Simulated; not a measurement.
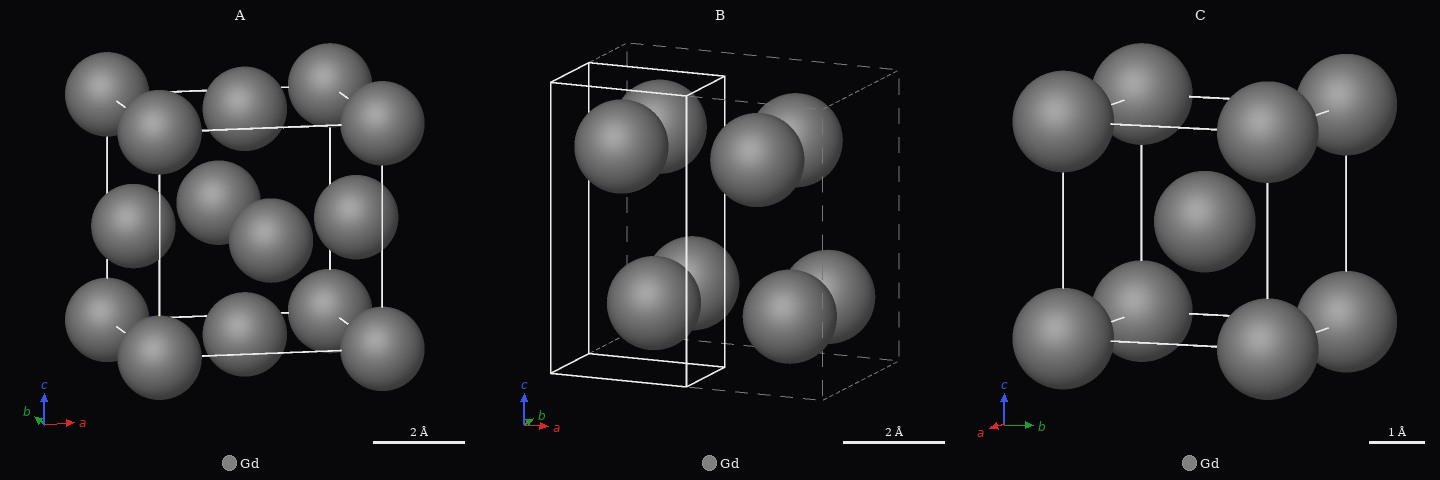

Three structures of Gd, each relaxed to rest (conventional cells in solid outline, small ones repeated, each panel with its own scale). Method: DFT PBE, spin-orbit coupling, plane waves, PAW.

> What are the structures shown?

A: face-centred cubic (Cu type), Fm-3m; B: hexagonal close-packed (Mg type), P6_3/mmc; C: body-centred cubic (W type), Im-3m.

> Which of these is lowest in energy, and how far above it do the others lie?

B, then A (+48 meV/atom) and C (+91 meV/atom), energies at zero smearing.

> Collect the results in a table.

| panel | structure | E − E(lowest) (meV/atom) | volume (Å³/atom) | gap (eV) |
| --- | --- | --- | --- | --- |
| B | P6_3/mmc | 0 | 33.5 | metal |
| A | Fm-3m | 48 | 32.8 | metal |
| C | Im-3m | 91 | 33.0 | metal |

Some of these may be structure types tried for this composition rather than known phases, and the most stable form need not be among them. Gaps are taken on the k-mesh, the band path or extra points of each run.

Run times: 3 timed runs behind this took 21 s to 4.1 min of wall time each, on 4 threads (processor not recorded). The program was a development build.
